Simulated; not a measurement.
Ge63H: several calculations on one system

**1. Relaxation**

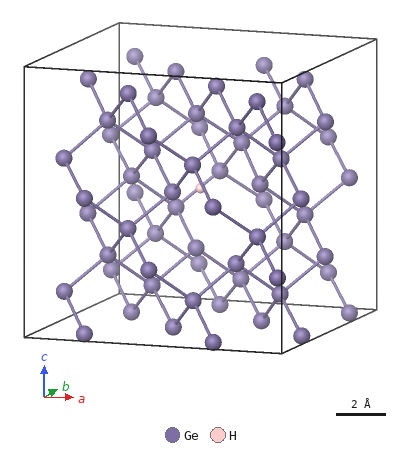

This is the input geometry for a relaxation of a defect cell of composition Ge63H (cell charge −1). A ball-and-stick model of the cell of the calculation (origin shifted), seen slightly off an axis.

All numbers below come from an electronic-structure code, DFT, PBEsol, PAW, plane waves.

(plane-wave cutoff 420 eV; k-point mesh 1 × 1 × 1; mesh shifted by (0.25, 0.25, 0.25); no spin polarisation; atoms relaxed in a fixed cell; force threshold 0.03 eV/Å; at most 80 steps)

```
CELL_PARAMETERS angstrom
11.35118 0.00000 0.00000
0.00000 11.35118 0.00000
0.00000 0.00000 11.35118
ATOMIC_POSITIONS crystal
Ge 0.99858 0.00015 0.00055
Ge 0.99971 0.99984 0.49704
Ge 0.00373 0.49805 0.99880
Ge 0.00082 0.50041 0.50262
Ge 0.50058 0.99989 0.99779
Ge 0.50061 0.99839 0.50151
Ge 0.49993 0.50108 0.00150
Ge 0.12612 0.12465 0.12479
Ge 0.12678 0.12352 0.62587
Ge 0.12422 0.62489 0.12461
Ge 0.12412 0.62567 0.62708
Ge 0.62626 0.12471 0.12361
Ge 0.62619 0.12293 0.62328
Ge 0.62787 0.62758 0.12190
Ge 0.62327 0.62431 0.62690
Ge 0.25101 0.24716 0.00075
Ge 0.24877 0.25109 0.50099
Ge 0.24922 0.75259 0.99994
Ge 0.24973 0.75285 0.49920
Ge 0.75032 0.24913 0.00021
Ge 0.75104 0.25103 0.50038
Ge 0.75202 0.75009 0.00164
Ge 0.75096 0.75097 0.50108
Ge 0.37793 0.37731 0.12437
Ge 0.37669 0.37260 0.62411
Ge 0.37520 0.87453 0.12673
Ge 0.37559 0.87297 0.62103
Ge 0.87736 0.37478 0.12192
Ge 0.87466 0.37506 0.62796
Ge 0.87724 0.87545 0.12558
Ge 0.87615 0.87868 0.62445
Ge 0.24781 0.99910 0.25043
Ge 0.25012 0.00076 0.75303
Ge 0.25028 0.50044 0.25110
Ge 0.25187 0.49758 0.75021
Ge 0.75005 0.99975 0.24729
Ge 0.74981 0.99913 0.74809
Ge 0.74681 0.50056 0.24811
Ge 0.75082 0.49980 0.74851
Ge 0.37576 0.12532 0.37522
Ge 0.37439 0.12727 0.87056
Ge 0.37404 0.62733 0.37594
Ge 0.37544 0.62805 0.87260
Ge 0.87503 0.12647 0.37597
Ge 0.87358 0.12478 0.87686
Ge 0.87522 0.62591 0.37422
Ge 0.87722 0.62424 0.87223
Ge 0.00251 0.24872 0.25475
Ge 0.00101 0.24891 0.74642
Ge 0.99988 0.75140 0.25271
Ge 0.99745 0.74776 0.75189
Ge 0.50181 0.25127 0.24960
Ge 0.49969 0.25028 0.75092
Ge 0.50013 0.75539 0.24807
Ge 0.50516 0.75197 0.75213
Ge 0.12541 0.37502 0.37616
Ge 0.12309 0.37683 0.87343
Ge 0.12567 0.87333 0.37478
Ge 0.12634 0.87649 0.87607
Ge 0.62285 0.37426 0.37386
Ge 0.62495 0.37760 0.87648
Ge 0.62591 0.87618 0.37400
Ge 0.62616 0.87842 0.87394
H 0.39908 0.60581 0.60132
```

**Predict the outcome.**

The atom that moves furthest is H64 (1.72 Å roughly along [1 0 −2]). By element the largest moves are H 1.72 Å, Ge 0.59 Å. The cell stays as it was. Near-neighbour distances that change, for instance: Ge42–H64 2.586 → 1.582 Å, Ge15–Ge55 2.433 → 2.571 Å, Ge3–Ge57 2.399 → 2.507 Å, Ge52–Ge60 2.414 → 2.509 Å. New near contacts form, among them: Ge42–H64 (2.59 → 1.58 Å). Among the angles between lasting bonds that change: Ge23–Ge15–Ge55 108.2° → 93.4°, Ge15–Ge23–Ge31 110.4° → 124.5°, Ge15–Ge39–Ge47 109.6° → 123.6°. The energy falls by 3.171 eV per cell of the calculation in 10 geometry steps. Largest force component: 0.86 eV/Å at the start, 0.024 eV/Å at the end.

After the run, drawn alike:

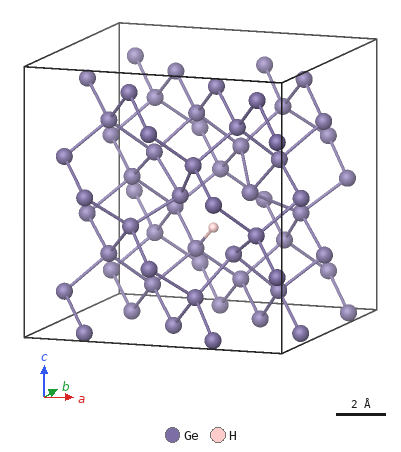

Limits of the set-up: the cell is charged, on a uniform background, and energies carry no finite-size correction.

**2. Relaxation**

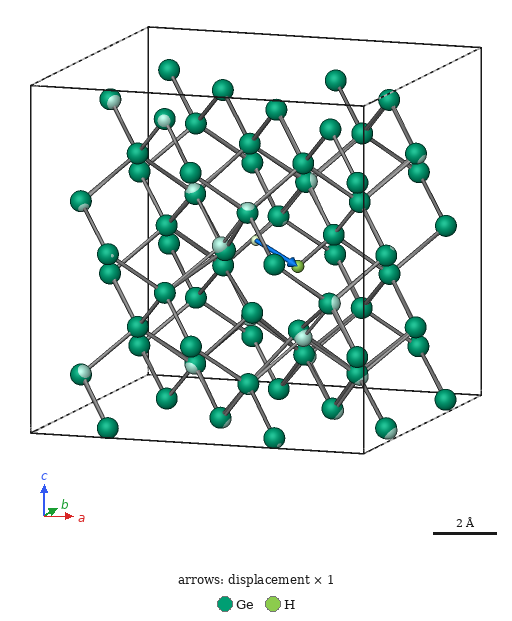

This is a relaxation of a defect cell of composition Ge63H. The starting structure is drawn faded, the final one solid; blue arrows show the displacements, at their true length.

Style: ball-and-stick. Shown: the cell of the calculation (origin shifted), slightly off an axis.

Method: DFT, PBEsol, PAW, plane waves. Settings: plane-wave cutoff 420 eV; k-point mesh 1 × 1 × 1; mesh shifted by (0.25, 0.25, 0.25); collinear spin; atoms relaxed in a fixed cell; force threshold 0.03 eV/Å; at most 80 steps.

Question: Atoms of which element are displaced furthest, and by how much?

Answer: Hydrogen: up to 1.87 Å, against 0.32 Å for germanium.

Question: What happened in the run?

Answer: The atom that moves furthest is the H atom (1.87 Å along [3 −1 −1]). Largest moves by element: H 1.87 Å, Ge 0.32 Å. The cell stays as it was. Some distances before and after: Ge–H 2.570 → 1.579 Å, Ge–Ge 2.399 → 2.497 Å, Ge–Ge 2.444 → 2.519 Å, Ge–Ge 2.386 → 2.462 Å. New near contacts form, among them: Ge–H (2.57 → 1.58 Å). Among the angles between lasting bonds that change: Ge–Ge–Ge 109.3° → 118.7°, Ge–Ge–Ge 108.8° → 117.2°, Ge–Ge–Ge 109.4° → 117.6°. The energy falls by 2.674 eV per cell of the calculation in 12 geometry steps. Largest force component: 0.92 eV/Å at the start, 0.025 eV/Å at the end.

**3. Defect**

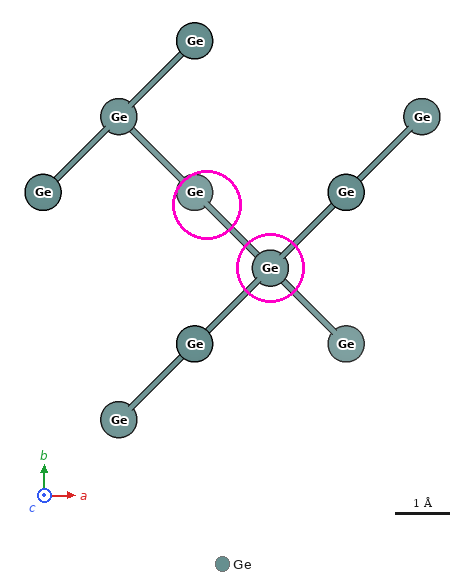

Perfect Ge. The picture is a ball-and-stick view of the atoms within 4.6 Å of one point, in a slice 4.2 Å thick across the line of sight, seen along the c axis.

Method: DFT, PBEsol, PAW, plane waves. (plane-wave cutoff 420 eV; k-point mesh 1 × 1 × 1; mesh shifted by (0.25, 0.25, 0.25); collinear spin) Fermi-Dirac smearing of 0.01 eV. The axes drawn are those of the host's conventional cell.

A germanium atom is taken out (a vacancy) and an extra hydrogen atom is put between the host's atoms (an interstitial), the two sites 2.0 Å apart at the ringed places, in charge state 0. The supercell has 64 sites, and the atoms are relaxed at the host's cell.

How do the neighbours respond?

Around the empty Ge site the host had 4 Ge at 2.46 Å; after relaxation the nearest atoms are 1 H at 0.92 Å. The H atom starts at a place that has, in the undisturbed host, about 1 Ge at 2.05 Å around it and ends with 1 Ge at 1.58 Å. Of the host's atoms, a germanium atom moves furthest from its site, by 0.32 Å. The H atom itself moves about 1.90 Å from where it was put, the exact value depending on how a shift of the host is counted. The cell's net moment is 1.00 μB.

The relaxed defect, seen from the same direction:

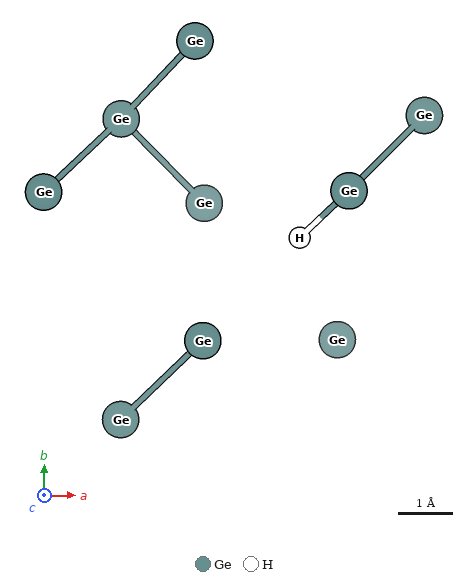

Time and hardware: of two timed runs behind this (PBEsol relaxation; inputs of 64 atoms), the shorter took 17 s of wall time and the longer 36 s, on one NVIDIA GB300 GPU, with 8 threads of Arm Neoverse V2. Launch command: `dft run in.yaml --threads 8 --pin off --max-ram 118750MiB --runs-dir r --events-out ev --progress --plain --backend cuda --devices 0,`. The machines were shared, and the program was a development build.
